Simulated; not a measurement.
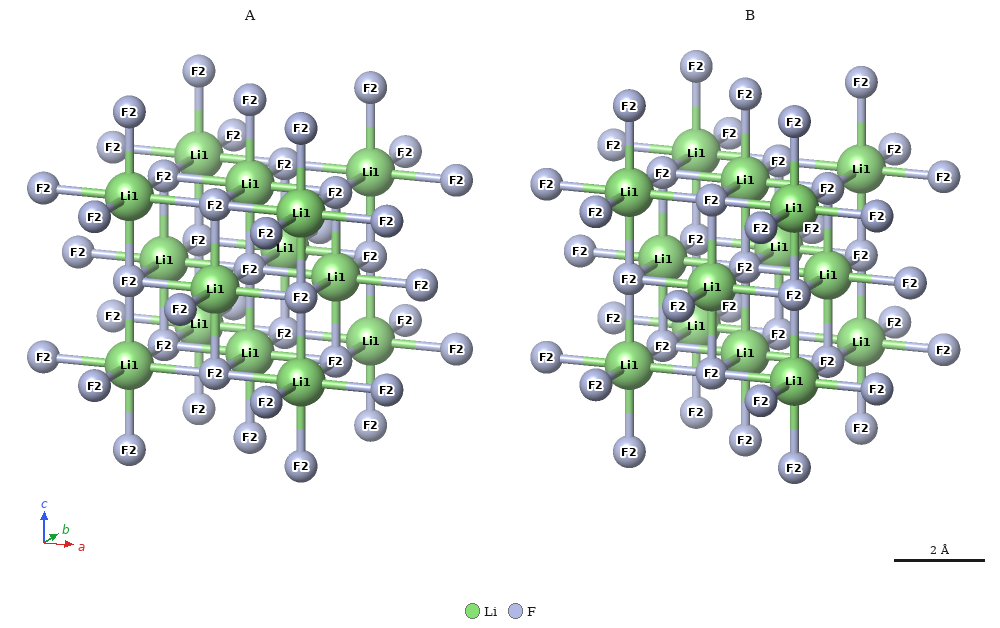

Two geometries of a crystal of LiF (built on the rocksalt type) at its r2SCAN-relaxed geometry: one is the relaxed structure, the other was perturbed away from it. The picture is a ball-and-stick view of the conventional cell (4 times the calculation's cell), seen slightly off an axis. Lengths and directions refer to the drawn axes.

Theory: DFT, r2SCAN, plane waves, PAW. Set-up: plane-wave cutoff 500 eV; k-point mesh 10 × 10 × 10; occupations fixed; no spin polarisation.

Which is the distorted one, and what does the distortion cost?

Answer. Structure A is the perturbed one. The cell is strained by −2.4 % along c and +4.0 % across it (volume +5.6 %). The atoms and the free axis were relaxed with r2SCAN under that strain, and this is a single point on that geometry. The energy rises by 10.3 meV per atom. Pressure: 0.0 GPa before, −3.2 GPa after. The principal stresses (compression positive) are 0.0 GPa along c and −4.7 GPa across it. All forces vanish by symmetry. Near-neighbour distances before and after: F–Li 1.995 → 1.947 to 2.075 Å. The space group (tolerance 0.01 Å) goes from Fm-3m (No. 225) to I4/mmm (No. 139).

Run times: of two timed runs behind this (r2SCAN single point; inputs of 2 atoms), the shorter took 0.84 s of wall time and the longer 1.3 s, on 2 threads of AMD EPYC 7R13 (Zen 3). Launch command: `dft run input.yaml --threads 2 --pin off --max-ram 29491MiB --backend cpu --events-out ev --progress --plain --runs-dir out`. The hosts were shared with other jobs. The program was a development build.
